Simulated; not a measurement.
Consider this structure, ThAs.

```
Th As
1.0
     4.26148    0.00000    0.00000
     0.00000    4.26148    0.00000
     0.00000    0.00000    7.69405
Th As
2 2
Direct
  0.00000 0.50000 0.00000
  0.50000 0.00000 0.50000
  0.00000 0.00000 0.25000
  0.00000 0.00000 0.75000
```

It is based on the end point of a relaxation at fixed volume with DFT PBE, scalar-relativistic, plane waves, PAW; the starting structure was generated, so it need not be a known form of this composition.

### Where will the first 5 clear peaks of its X-ray PDF lie (peak width σ = 0.15 Å), and from which pairs do they come?

1. 2.86 Å: Th–As at 2.87 Å
2. 4.25 Å: Th–Th at 4.26 Å; As–As at 4.26 Å
3. 4.95 Å: Th–Th at 4.89 Å; Th–As at 5.14 Å
4. 6.06 Å: Th–Th at 6.03 Å; Th–As at 6.15 Å; As–As at 5.74–6.03 Å
5. 6.68 Å: Th–As at 6.68 Å

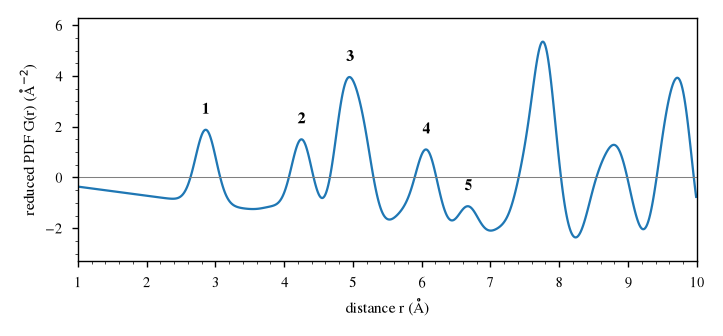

Simulated X-ray pair distribution function, G(r) = R(r)/r − 4πρ₀r, summed over the atomic distances of the structure with each pair weighted by the product of the atomic numbers (X-ray weights at Q = 0); every distance is a Gaussian of σ = 0.15 Å, damped by exp(−(Q_damp r)²/2) with Q_damp = 0.020 Å⁻¹.

Timing: a run of the PBE fixed-volume relaxation behind this (4 atoms in its input) took 12 s (wall time) on 2 threads of AMD EPYC 9R45 (Zen 5). Launch command: `dft run input.yaml --threads 2 --pin off --max-ram 3072MiB --backend cpu --events-out ev --progress --plain --runs-dir out`. The host was shared, so the time is rough. The program was a development build.
